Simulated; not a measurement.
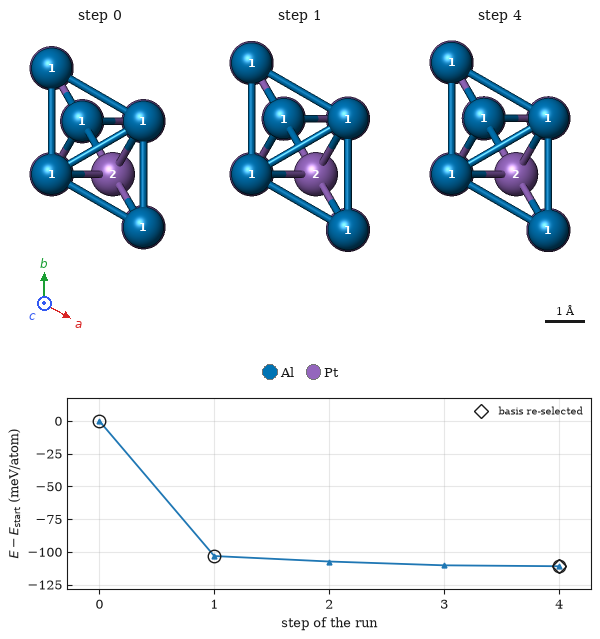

Frames of a relaxation of crystalline AlPt (built on the CuPt (L1_1)_166 type) (coarse preliminary run), marked on the history of the run. The picture is a ball-and-stick view of the conventional cell (3 times the calculation's cell), seen along the c axis. Lengths and directions refer to the drawn axes.

Case: CuPt (L1_1) type (R-3m, No. 166).

Method: DFT PBE, scalar-relativistic, plane waves, PAW.

Input
```yaml
crystal:
  lattice:
    - [1.3740450661, 0.7933052888, 4.3765879882]
    - [-1.3740450661, 0.7933052888, 4.3765879882]
    - [0.0, -1.5866105775, 4.3765879882]
  atoms:
    - { symbol: Al, position: [0.0, 0.0, 0.0] }
    - { symbol: Pt, position: [0.5, 0.5, 0.5] }
basis:
  ecutwfc: 420
kpoints:
  mp_grid: { grid: [6, 6, 6] }
hamiltonian:
  xc: pbe
scf:
  occupations: { method: gaussian, width: 0.1 }
  lower_state_search: "off"
output:
  forces: true
  stress: true
  eigenvalues: true
relax:
  adjacent_minimum: "off"
  f_tol: 0.04
  max_steps: 70
  cell: { stress_tol: 0.4 }
```

Command:
```bash
dft run input.yaml --threads 1 --pin off --max-ram 2560MiB --backend cpu --events-out ev --progress --plain --runs-dir out
```

Q: Describe the path.

A: The energy falls by 111 meV per atom in 3 accepted moves (4 points after the start). All forces vanish by symmetry, so only the cell relaxes. Pressure: 10.33 GPa at the start and 0.05 GPa at the end. At 1 point the geometry stayed and the basis and grid were re-selected for the new cell (energy shift of 0.7 meV per atom at most each time). No atom moves by more than 0.005 Å relative to the cell. Cell: a = b 2.748 → 2.896 Å (+5.4 %), c 13.130 → 12.434 Å (−5.3 %). Volume +5.2 %. Among the contacts that change: Pt2–Pt2 2.748 → 2.896 Å, Al1–Al1 2.748 → 2.896 Å, Al1–Pt2 2.703 → 2.663 Å. The space group stays R-3m (No. 166). The run took 5.9 s on 1 thread of Arm Neoverse V1, on a shared host, peak memory 0.28 GiB. From step 0 to 1: volume +6.4 %, energy −103 meV per atom. From step 1 to 4: volume −1.1 %, energy −7.8 meV per atom.
